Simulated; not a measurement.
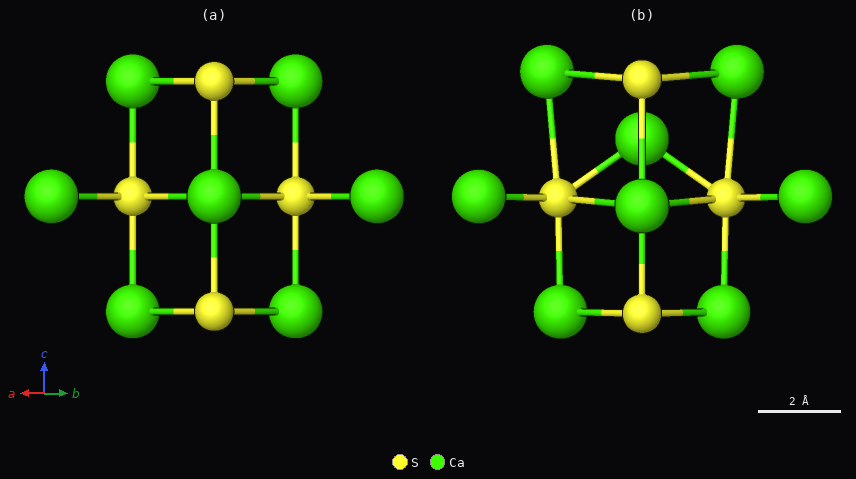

Left: perfect CaS. Right: the same region with one point defect, after relaxing the atoms in a supercell of 64 sites. The picture is a ball-and-stick view of the atoms within 4.6 Å of one point, in a slice 5.0 Å thick across the line of sight, seen along [110].

All numbers below come from DFT, PBEsol, PAW, plane waves. Settings: plane-wave cutoff 420 eV; k-point mesh 1 × 1 × 1; mesh shifted by (0.25, 0.25, 0.25); no spin polarisation. Fermi-Dirac smearing of 0.01 eV. The axes drawn are those of the host's conventional cell.

### What kind of defect was made?

An extra calcium atom is put between the host's atoms (an interstitial).

The charge state of the cell is 0.

### What does the relaxation do around it?

The Ca atom starts at a place that has, in the undisturbed host, about 2 S at 1.99 Å, 2 Ca at 1.99 Å around it and ends with 4 S at 2.51 Å, 4 Ca at 2.84 to 2.85 Å. Of the host's atoms, a calcium atom moves furthest from its site, by 0.41 Å. The Ca atom itself moves about 1.38 Å from where it was put, the exact value depending on how a shift of the host is counted.

Timing: the PBEsol relaxation behind this (65 atoms in its input) took 18 s on one NVIDIA GB300 GPU, with 8 threads of Arm Neoverse V2. Launch command: `dft run in.yaml --threads 8 --pin off --max-ram 118750MiB --runs-dir r --events-out ev --progress --plain --backend cuda --devices 0,`. The machine was shared, and the program was a development build.
